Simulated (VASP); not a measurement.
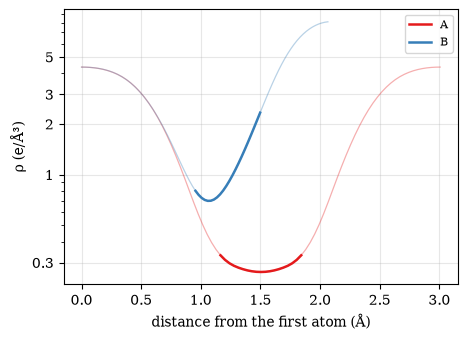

The picture shows: TaO2. Valence electron density along straight lines between neighbouring atoms. Thin, pale parts lie inside the atomic spheres.

Space group P-3m1; a generated structure, not necessarily the stable one; built by placing these elements on a known structure type; changed on purpose from its base cell (volume × 0.960); spin-polarised.

Level of theory: VASP, Kohn-Sham DFT of a periodic cell, PBEsol, VASP PAW PBE potentials, recommended.

Core electrons are frozen (PAW), and the valence fields are smoothed inside the atomic spheres.

Which curve belongs to which contact (Ta–O and Ta–Ta)? The first atom named is at distance zero.

Curve A: Ta–Ta (3.01 Å): ρ is about 0.26 e/Å³ halfway. Curve B: Ta–O (2.07 Å): ρ at the midpoint is about 0.71 e/Å³.

Time and hardware: the PBEsol single point behind this (3 atoms in its input) took 55 s of wall time on one MPI rank of Intel Xeon 6975P-C (Granite Rapids). Launch command: `mpirun -np 1 vasp_std > vasp.out`. The host was shared, so the time is rough.
